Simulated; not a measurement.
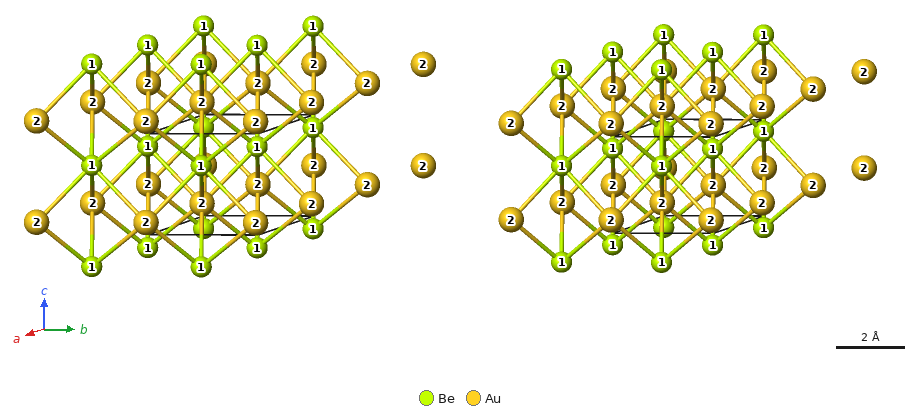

Two geometries of a crystal of BeAu (a generated structure, set up in P-6m2) (coarse preliminary run), drawn at one scale. One is the start of a relaxation, the other its converged end. Style: ball-and-stick. Shown: the cell of the calculation, repeated 3 × 2 × 2 with one cell outlined, from a free direction.

All numbers below come from an electronic-structure code, DFT PBE, scalar-relativistic, plane waves, PAW. Set-up: plane-wave cutoff 420 eV; k-point mesh 6 × 6 × 6; occupations gaussian; smearing width 0.1 eV; no spin polarisation; cell and atoms relaxed; force threshold 0.04 eV/Å; at most 70 steps.

### Which one is relaxed?

The left one is the relaxed one. After 4 accepted moves (5 points after the start) the energy has fallen by 362 meV per atom. All forces vanish by symmetry, so only the cell relaxes. Pressure: 49.17 GPa at the start and 0.30 GPa at the end. The SCF was repeated once at an unchanged geometry on a basis and grid sized afresh for the cell, which shifted the energy by 2.1 meV per atom at most. The atoms keep their places relative to the cell (all moves are under 0.005 Å). The drawn cell changes as follows: a = b 2.962 → 3.247 Å (+9.6 %), c 2.917 → 3.066 Å (+5.1 %); the volume changes by +26.2 %. Near-neighbour distances that change, for instance: Be1–Au2 2.248 → 2.421 Å. Bond angles that change, for instance: Be1–Au2–Be1 80.9° → 78.6°, Au2–Be1–Au2 80.9° → 78.6°. The space group stays P-6m2 (No. 187). The run took 5.8 s on 1 thread of Arm Neoverse V2, on a shared host, peak memory 0.28 GiB.
